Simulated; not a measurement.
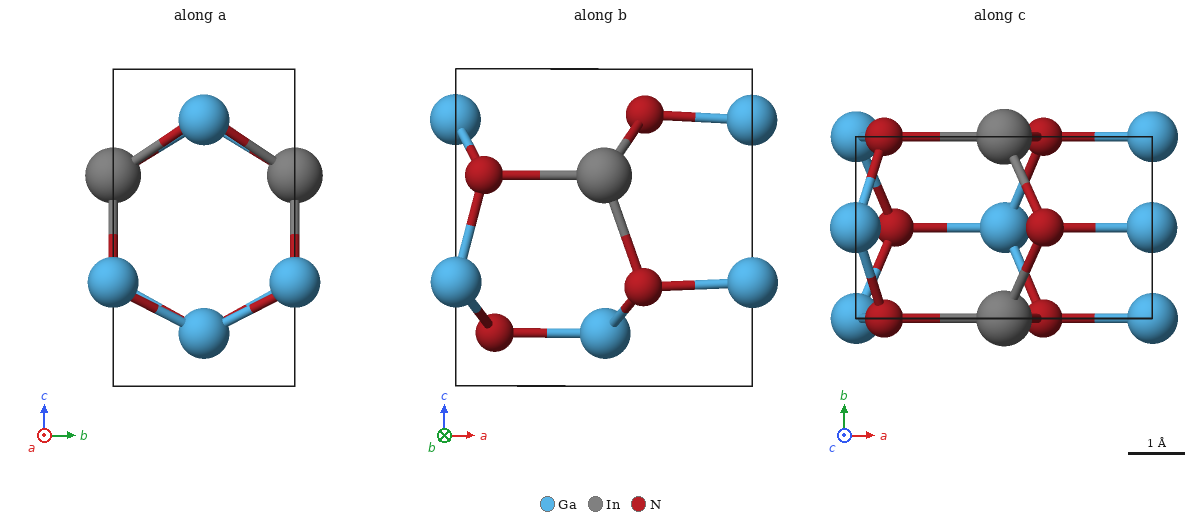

The image is a ball-and-stick drawing of a crystal, viewed along the a axis, along the b axis and along the c axis. The edges of the conventional unit cell are marked.

Lattice parameters: a = 5.3220 Å, b = 3.2632 Å, c = 5.6927 Å, α = 90.000°, β = 90.118°, γ = 90.000°.

**Record the structure as a CIF in P1 with every atom of the cell, with free fractional coordinates to two decimals.**

```cif
data_structure
_symmetry_space_group_name_H-M 'P 1'
_symmetry_Int_Tables_number 1
_cell_length_a 5.3220
_cell_length_b 3.2632
_cell_length_c 5.6927
_cell_angle_alpha 90.000
_cell_angle_beta 90.118
_cell_angle_gamma 90.000
_cell_volume 98.86
loop_
_atom_site_label
_atom_site_type_symbol
_atom_site_fract_x
_atom_site_fract_y
_atom_site_fract_z
_atom_site_occupancy
Ga1 Ga 0.00 0.00 0.33 1
Ga2 Ga 0.00 0.50 0.84 1
Ga3 Ga 0.50 0.50 0.17 1
In1 In 0.50 0.00 0.66 1
N1 N 0.63 0.00 0.31 1
N2 N 0.64 0.50 0.86 1
N3 N 0.13 0.50 0.17 1
N4 N 0.10 0.00 0.66 1
```

Its origin is a structure type filled with these elements by a generator (whether the compound takes this form wasn't checked). Cell shown after relaxation with the program, DFT, r2SCAN, plane waves, PAW.

Time and hardware: the r2SCAN relaxation behind this (8 atoms in its input) took 60 s (wall time) on 4 threads of Arm Neoverse V2, with a peak memory of 0.68 GiB. The command was `dft run input.yaml --threads 4 --pin off --max-ram 6451MiB --backend cpu --events-out ev --progress --plain --runs-dir out`. The host was shared, and the program was a development build.
